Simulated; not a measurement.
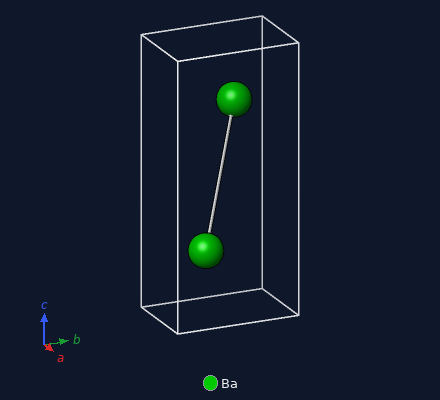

The structure; the drawing may span several cells.

Given this structure, the input geometry of an electronic-structure calculation (not necessarily at equilibrium); the starting structure was generated, so it need not be a known form of this composition, written in its standard cell:

```yaml
crystal:
  lattice:
    - [4.51218, 0.00000, 0.00000]
    - [-2.25609, 3.90766, 0.00000]
    - [0.00000, 0.00000, 7.57709]
  atoms:
    - { symbol: Ba, position: [0.33333, 0.66667, 0.75000] }
    - { symbol: Ba, position: [0.66667, 0.33333, 0.25000] }
```

> What does the kinematic electron diffraction pattern along [210] look like at 200 kV (B = 0.5 Å²)?

The spots form a rectangular net whose two shortest vectors correspond to d = 3.79 Å and 2.26 Å, 90.0° apart. They are 0 0 2 and 1 -2 0. The pattern has symmetry 2mm. A glide plane extinguishes reflections such as 1 -2 -1, 1 -2 1, 1 -2 -3; a screw axis and a glide plane both extinguish reflections such as 0 0 1, 0 0 3, 0 0 5.

Strongest reflections with d > 0.83 Å, one of each family (|F|² from tabulated Gaussian fits of the electron scattering factors, times a small damping for the curvature of the Ewald sphere):

```json
{"hkl": "0 0 2", "d (Å)": "3.789", "I (strongest = 100)": "100"}
{"hkl": "1 -2 0", "d (Å)": "2.256", "I (strongest = 100)": "41"}
{"hkl": "1 -2 2", "d (Å)": "1.938", "I (strongest = 100)": "30"}
{"hkl": "0 0 4", "d (Å)": "1.894", "I (strongest = 100)": "29"}
{"hkl": "1 -2 4", "d (Å)": "1.451", "I (strongest = 100)": "15"}
{"hkl": "0 0 6", "d (Å)": "1.263", "I (strongest = 100)": "11"}
```

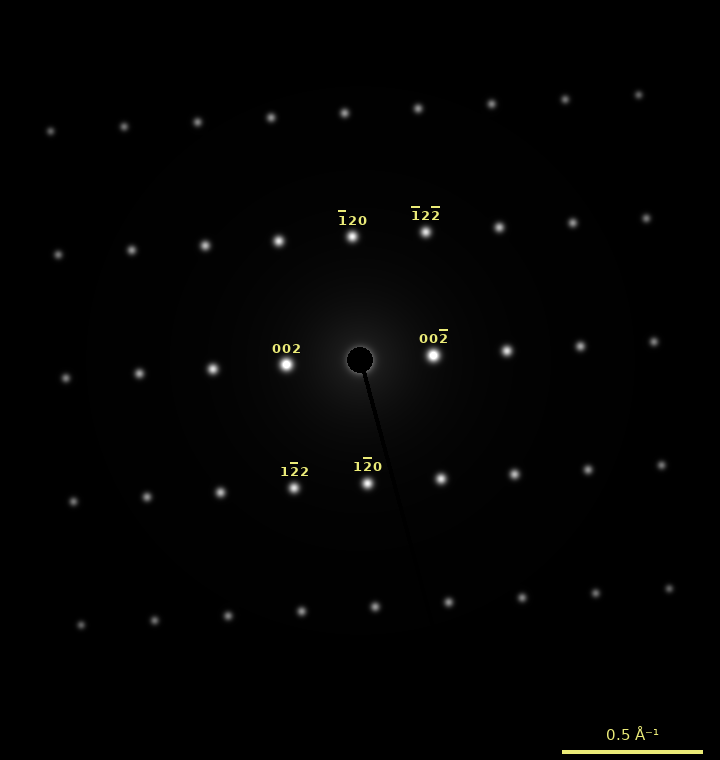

Calculated pattern, seen from the source side with [210] pointing towards the source.

Timing: the HSE06 single point behind this (2 atoms in its input) took 6.3 min of wall time on 4 threads of AMD EPYC 9R45 (Zen 5). The command was `dft run input.yaml --threads 4 --pin off --max-ram 8192MiB --backend cpu --events-out ev --progress --plain --runs-dir out`. The host was shared with other jobs. The program was a development build.
